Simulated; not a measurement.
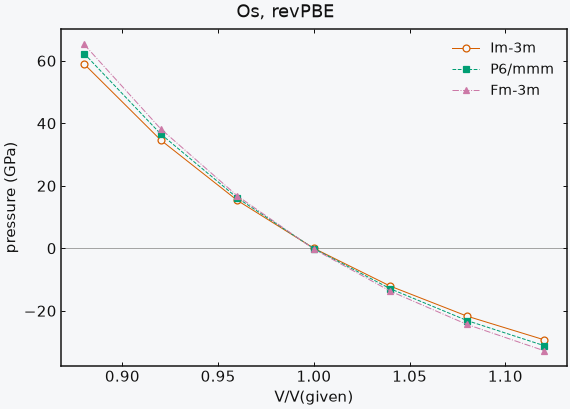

Calculation: plane-wave DFT, scalar-relativistic PAW made under PBE with cores redone for the functional, no dispersion; the given relaxed cell is scaled uniformly, energy at zero smearing counts from the unscaled cell, pressure at the given Fermi-Dirac smearing is positive in compression. Level: revPBE, no spin polarisation.

- wave cutoff: 420 eV
- smearing width: 0.1 eV

Pressure against V/V(given), with one curve for each structure, for Os.

Settings that differ: Im-3m: k mesh 16×16×16; P6/mmm: k mesh 10×10×13; Fm-3m: k mesh 16×16×16; V(given) differs: Im-3m 14.91 Å³/atom, P6/mmm 14.80 Å³/atom, Fm-3m 14.46 Å³/atom.

The fitted equilibrium volumes, smallest first, are Fm-3m 14.44, P6/mmm 14.78, Im-3m 14.89 Å³/atom. The fitted bulk moduli, smallest first, are Im-3m 342, P6/mmm 362, Fm-3m 380 GPa. For Im-3m, the pressure falls from 59.02 GPa at V/V(given) 0.88 to −29.21 GPa at 1.12, and changes sign near 1.00. For P6/mmm, the pressure falls from 62.36 GPa at V/V(given) 0.88 to −31.08 GPa at 1.12, and changes sign near 1.00. For Fm-3m, the pressure falls from 65.28 GPa at V/V(given) 0.88 to −32.70 GPa at 1.12, and changes sign near 1.00.

Cost: 21 timed runs behind this (revPBE equation of state) took 0.67 to 3.7 s of wall time each (median 2 s), on 2 threads of Arm Neoverse V2 (where recorded). Some hosts were shared with other jobs. The program was a development build.
